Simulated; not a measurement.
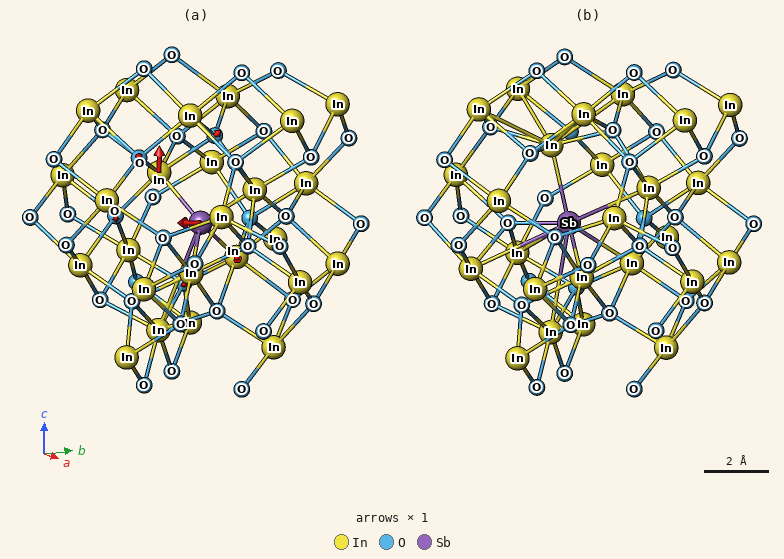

The structure of a defect cell of composition In$_{32}$O$_{47}$Sb before (left) and after (right) a relaxation, at one scale. The red arrows give the displacements, at their true length.

Style: ball-and-stick. Shown: the atoms within 5.8 Å of the atom that moves most (axes of the cell of the calculation (origin shifted)), slightly off an axis.

Theory: DFT, PBEsol, PAW, plane waves. Set-up: plane-wave cutoff 420 eV; k-point mesh 1 × 1 × 1; mesh shifted by (0.25, 0.25, 0.25); collinear spin; atoms relaxed in a fixed cell; force threshold 0.03 eV/Å; at most 80 steps.

Question: Summarise the run.

Answer: The Sb atom moves most: 0.93 Å roughly along [−2 −1 0]. By element the largest moves are Sb 0.93 Å, In 0.88 Å, O 0.28 Å. The lattice vectors keep their values. Near-neighbour distances that change, for instance: In–Sb 2.220 → 3.181 Å, O–Sb 3.000 → 2.065 Å, In–O 2.140 → 3.011 Å, In–Sb 4.020 → 3.325 Å. New near contacts form, among them: O–Sb (3.00 → 2.07 Å). Near contacts open, among them: In–O (2.14 → 3.01 Å). Bond angles that change, for instance: O–In–Sb 166.2° → 116.2°, O–In–O 111.0° → 150.7°, O–In–O 136.7° → 175.4°. After 10 geometry steps the energy has fallen by 9.790 eV per cell of the calculation. The largest force component goes from 11 to 0.015 eV/Å.

Timing: the PBEsol relaxation behind this (80 atoms in its input) took 14 s (wall time) on one NVIDIA GB200 GPU, with 8 threads of Arm Neoverse V2. Launch command: `dft run in.yaml --threads 8 --pin off --max-ram 118750MiB --runs-dir r --events-out ev --progress --plain --backend cuda --devices 0, --max-vram 170GiB`. The host was shared, and the program was a development build.
